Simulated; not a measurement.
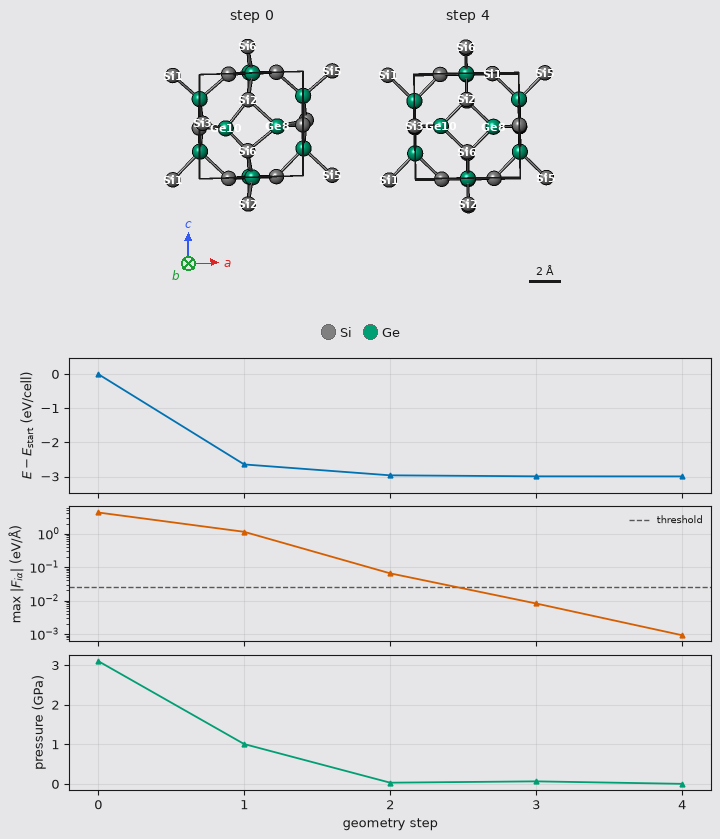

First and last geometry of a relaxation of crystalline SiGe (a generated structure, set up in P1) (coarse preliminary run), with the history of the run. Style: ball-and-stick. Shown: the cell of the calculation, along the b axis.

Computed with an electronic-structure code, DFT PBE, scalar-relativistic, plane waves, PAW. Set-up: plane-wave cutoff 420 eV; k-point mesh 4 × 4 × 4; occupations gaussian; smearing width 0.2 eV; no spin polarisation; cell and atoms relaxed; force threshold 0.025 eV/Å; at most 60 steps.

**Read the history and describe the run.**

The run was cut off at its time limit before it had confirmed the relaxation, so the last structure need not be the relaxed one. The largest move relative to the cell is that of a Si atom, 0.33 Å along [−2 1 −2]. By element the largest moves are Si 0.33 Å, Ge 0.20 Å. Cell: a 6.820 → 6.896 Å (+1.1 %), b 6.917 → 6.899 Å (−0.3 %), c 6.870 → 6.899 Å (+0.4 %), α 88.4° → 90.0°, β 88.2° → 90.0°, γ 90.2° → 90.0°. Volume +1.4 %. Near-neighbour distances that change, for instance: Ge–Si 2.064 → 2.439 Å, Ge–Si 2.130 → 2.439 Å, Ge–Si 2.198 → 2.439 Å, Ge–Si 2.646 → 2.439 Å. Among the angles between lasting bonds that change: Si–Ge–Si 136.1° → 120.0°, Si–Ge–Si 104.4° → 120.0°, Ge–Si–Ge 106.2° → 120.0°. The space group (tolerance 0.01 Å) goes from P1 (No. 1) to Pm-3n (No. 223). Over 4 geometry steps the energy falls by 2.997 eV per cell of the calculation. The largest force component goes from 4.3 to 0.00092 eV/Å. The pressure goes from 3.10 to 0.00 GPa. Cost: 5 min on 1 thread of Intel(R) Xeon(R) Platinum 8375C CPU @ 2.90GHz (Ice Lake), with other jobs on the host, peak memory 0.87 GiB.
